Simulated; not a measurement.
## Electronic structure of Cs₂Pt₃Se₄ in real space

```
Cs Pt Se
1.0
     3.38903    5.69828   -0.00011
    -9.74076    5.79301    0.00009
    -0.00021   -0.00014   13.76339
Cs Pt Se
8 12 16
Direct
  0.00112 0.50000 0.35412
  0.50112 0.00000 0.35412
  0.00112 0.00000 0.85412
  0.50112 0.50000 0.85412
  0.00115 0.00000 0.14590
  0.50115 0.50000 0.14590
  0.00115 0.50000 0.64590
  0.50115 0.00000 0.64590
  0.25114 0.25000 0.00001
  0.75114 0.75000 0.00001
  0.25114 0.75000 0.50001
  0.75114 0.25000 0.50001
  0.00115 0.49999 0.00001
  0.50115 0.99999 0.00001
  0.00115 0.99999 0.50001
  0.50115 0.49999 0.50001
  0.25115 0.75000 0.00001
  0.75115 0.25000 0.00001
  0.25115 0.25000 0.50001
  0.75115 0.75000 0.50001
  0.00113 0.16778 0.38654
  0.50113 0.66778 0.38654
  0.00113 0.66778 0.88654
  0.50113 0.16778 0.88654
  0.00115 0.66777 0.11348
  0.50115 0.16777 0.11348
  0.00115 0.16777 0.61348
  0.50115 0.66777 0.61348
  0.00114 0.83222 0.38654
  0.50114 0.33222 0.38654
  0.00114 0.33222 0.88654
  0.50114 0.83222 0.88654
  0.00116 0.33222 0.11348
  0.50116 0.83222 0.11348
  0.00116 0.83222 0.61348
  0.50116 0.33222 0.61348
```

Space group Fmmm; a structure from a database of computed crystals, not necessarily the ambient phase; started from the Rb2Pd3S4-1 prototype, which need not be the ambient phase.

Computed with DFT, PBEsol, plane waves, PAW.

In a PAW calculation such maps are meaningful between the atoms, not at the nuclei.

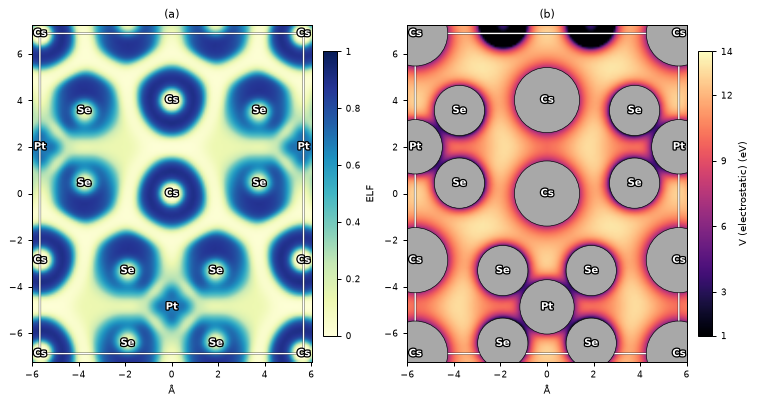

Figure 1. (a) electron localisation function; (b) electrostatic potential (local pseudopotential plus Hartree) felt by an electron on the (100) plane of the conventional cell. Grey discs cover the atomic cores in the potential map.

### Read the bonding off the picture.

- The plane passes through Cs, Pt and Se nuclei.
- Pt–Se (2.46 Å): the ELF is about 0.45 at the midpoint.
- Cs–Se (3.79 Å): the ELF is about 0.05 at the midpoint (a closed-shell, largely ionic contact).
- Cs–Se (3.82 Å): the ELF is about 0.05 at the midpoint (a largely ionic contact).
- The features right at Cs and Pt lie inside the PAW spheres, where the map follows smoothed inner orbitals and isn't to be read closely.
- Outside the cores the potential energy rises away from the atoms and is highest about 2.1 Å from the nearest atoms; its zero is arbitrary.

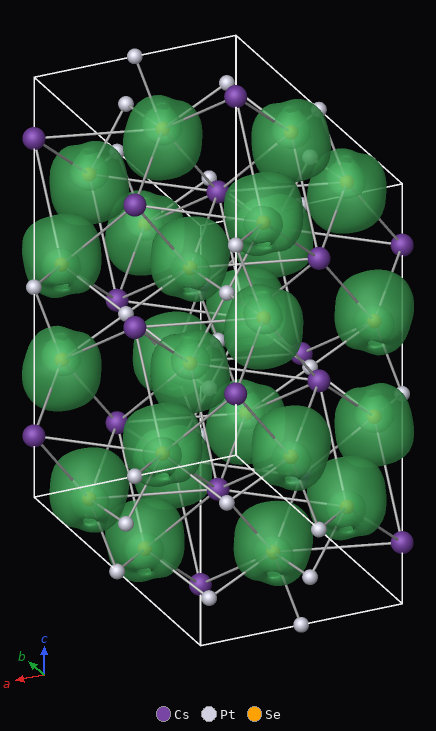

Figure 2. Isosurface of the ELF at 0.65 (green), seen at an oblique angle. Core shells and regions of very low density are left out. Sticks mark near contacts.

### Identify the bonds, lone pairs and shells in this picture.

At this value the surface marks out 16 regions wrapped around Se (the valence shell of each), counted in one cell of 36 atoms. Any copies at cell faces, edges or corners count once.

### Does the calculation give a band gap?

It is gapped, with a Kohn–Sham gap of 1.3 eV on the k-point mesh, an upper bound to the gap of this method.

Time and hardware: the PBEsol relaxation behind this (9 atoms in its input) took 4.5 min (wall time) on 4 threads of Intel Xeon at 2.5 GHz (Skylake/Cascade Lake), with a peak memory of 1.1 GiB. Command: `dft run input.yaml --threads 4 --pin off --max-ram 4608MiB --backend cpu --events-out ev --progress --plain --runs-dir out`. The host was shared with other jobs. The program was a development build.
